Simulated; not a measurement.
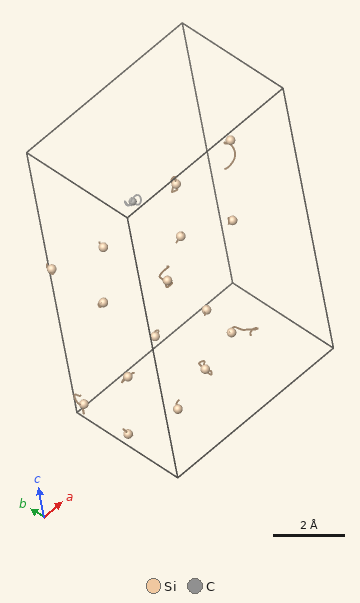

First-principles dynamics of Si with an interstitial C (17 atoms in the cell), 220 fs long. Lines trace each atom's path, in the colour of its element; spheres stand at the starting positions. Seen slightly off an axis in the reduced simulation cell.

Method: DFT PBEsol, scalar-relativistic, plane waves, PAW. Run with plane-wave cutoff 420 eV; k-point mesh 2 × 2 × 2; Fermi-Dirac smearing 0.05 eV; spin collinear; low-accuracy preset; Nosé-Hoover thermostat (NVT); set temperature 600 K; time step 1 fs; thermostat time 200.0 fs.

### How do the atoms move?

Root-mean-square distances from the starting positions over the second half, with the common drift of all atoms taken out: Si 0.27 Å, C 0.20 Å. That is small against the typical shortest distance between atoms in the first frame, about 2.4 Å: the atoms vibrate about their sites and the arrangement holds. Bond changes: one Si–Si bond forms at about 136 fs; 2 Si–Si bonds break between 141 fs and 206 fs. Over the second half the temperature averages 400 K (spread ±78 K). That is still far from the set 600 K: the thermostat hasn't settled it within this run. The potential energy in the second half lies on average 38.3 meV per atom above the first frame.

Limits of the set-up: the k-point mesh may be coarse for a cell with partly filled bands; the program's low-accuracy preset was used; the periodic images lie only 7.7 Å apart, so the values are limited by the cell's size.

The run took 16 min on 1 thread of AMD EPYC 9R45 96-Core Processor (Zen 5), with other jobs on the host, peak memory 0.74 GiB.

PAW datasets: the set soft_1.
